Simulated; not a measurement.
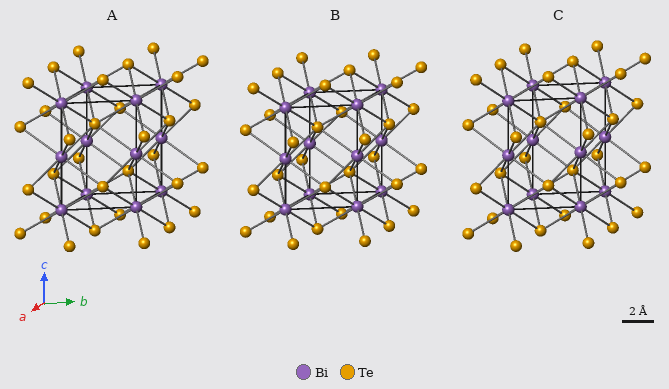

3 geometries from one relaxation of solid BiTe (built on the nickel arsenide type) (coarse preliminary run), in shuffled order. The picture is a ball-and-stick view of the cell of the calculation, seen slightly off an axis.

Case: nickel arsenide type (P6_3/mmc, No. 194).

Method: DFT r2SCAN, scalar-relativistic, plane waves, PAW. (plane-wave cutoff 500 eV; k-point mesh 6 × 6 × 4; occupations gaussian; smearing width 0.1 eV; no spin polarisation; cell and atoms relaxed; force threshold 0.04 eV/Å; at most 70 steps)

**Order the frames from highest to lowest energy.**

B, A, C. They are steps 0, 1, 6, at +42.2 meV per atom, +12.3 meV per atom relative to the last. After 5 accepted moves (6 points after the start) the energy has fallen by 42.2 meV per atom. All forces vanish by symmetry, so only the cell relaxes. The pressure goes from 4.80 to 0.04 GPa. At 1 point the geometry stayed and the basis and grid were re-selected for the new cell (energy shift of 0.5 meV per atom at most each time). The atoms keep their places relative to the cell (all moves are under 0.005 Å). Cell: a = b 4.715 → 4.750 Å (+0.8 %), c 6.735 → 7.197 Å (+6.9 %). Volume +8.5 %. Among the contacts that change: Bi–Te 3.201 → 3.280 Å. Among the angles between lasting bonds that change: Bi–Te–Bi 63.5° → 66.5°, Te–Bi–Te 94.9° → 92.8°, Bi–Te–Bi 94.9° → 92.8°. The space group stays P6_3/mmc (No. 194).

Timing: the r2SCAN cell relaxation behind this (4 atoms in its input) needed 1.7 min on one thread of Arm Neoverse V2, with a peak memory of 0.74 GiB. Command: `dft run input.yaml --threads 1 --pin off --max-ram 3072MiB --backend cpu --events-out ev --progress --plain --runs-dir out`. The host was shared, and the program was a development build.
